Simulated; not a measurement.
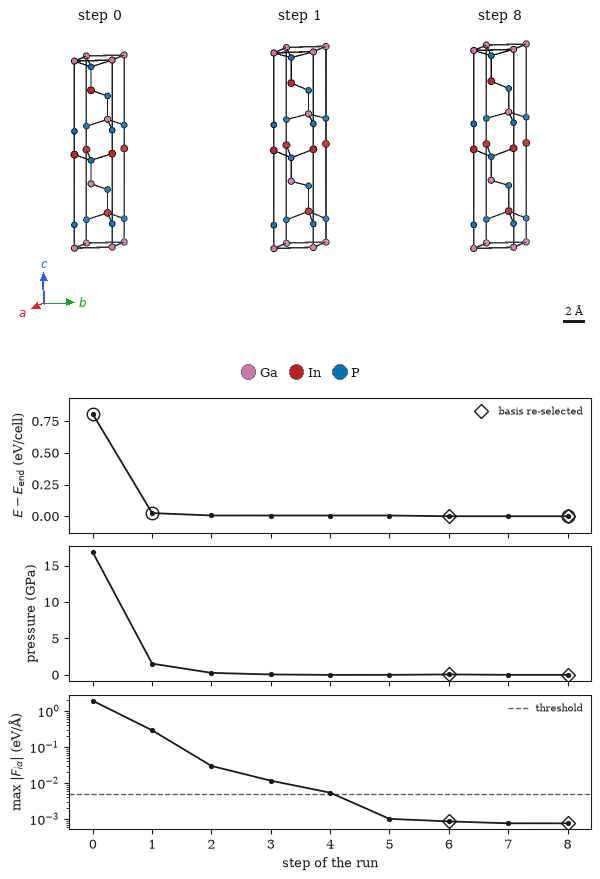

Frames of a relaxation of crystalline InGaP2 (a generated structure, set up in R3m), marked on the history of the run. The picture is a ball-and-stick view of the conventional cell (3 times the calculation's cell), seen slightly off an axis. Lengths and directions refer to the drawn axes.

Theory: DFT, PBE, plane waves, PAW.

Input
```yaml
crystal:
  lattice:
    - [1.922400375, 1.109898374, 6.2785333333]
    - [-1.922400375, 1.109898374, 6.2785333333]
    - [0.0, -2.219796748, 6.2785333333]
  atoms:
    - { symbol: Ga, position: [1.0, 0.0, 0.0] }
    - { symbol: In, position: [0.5, 0.5, 0.5] }
    - { symbol: P, position: [0.375, 0.375, 0.375] }
    - { symbol: P, position: [0.875, 0.875, 0.875] }
kpoints:
  mp_grid: { grid: [8, 8, 8] }
hamiltonian:
  xc: pbe
scf:
  occupations: { method: fermi_dirac, width: 0.02 }
relax:
  f_tol: 0.005
  cell: {}
```

Launched with:
```bash
dft run input.yaml --threads 2 --pin off --max-ram 2211MiB --backend cpu --events-out ev --progress --plain --runs-dir out
```

Describe the path.

The largest move relative to the cell is that of P4, 0.11 Å along −c. By element the largest moves are P 0.11 Å, In 0.01 Å. Ga stays in place. The drawn cell changes as follows: a = b 3.845 → 4.054 Å (+5.4 %), c 18.836 → 19.934 Å (+5.8 %); the volume changes by +17.6 %. Some distances before and after: In2–P3 2.354 → 2.576 Å, In2–P4 2.354 → 2.526 Å, Ga1–P3 2.354 → 2.455 Å, Ga1–P4 2.354 → 2.378 Å. Bond angles that change, for instance: In2–P4–In2 109.5° → 106.7°, P4–In2–P4 109.5° → 106.7°, Ga1–P4–In2 109.5° → 112.1°. The space group stays R3m (No. 160). The energy falls by 0.807 eV per cell of the calculation in 6 accepted moves (8 points after the start). Largest force component: 1.9 eV/Å at the start, 0.00076 eV/Å at the end. The pressure goes from 16.83 to 0.00 GPa. At 2 points the geometry stayed and the basis and grid were re-selected for the new cell (energy shift of 5.8 meV per cell of the calculation at most each time). The run took 97 s on 2 threads of Arm Neoverse N1, with other jobs on the host, peak memory 0.43 GiB. Energy changes below include the shifts from bases selected anew. From step 0 to 1: P atoms move most (0.12 Å), volume +14.8 %, energy −0.782 eV per cell of the calculation. From step 1 to 8: P3 moves most (0.03 Å), volume +2.5 %, energy −24.8 meV per cell of the calculation.
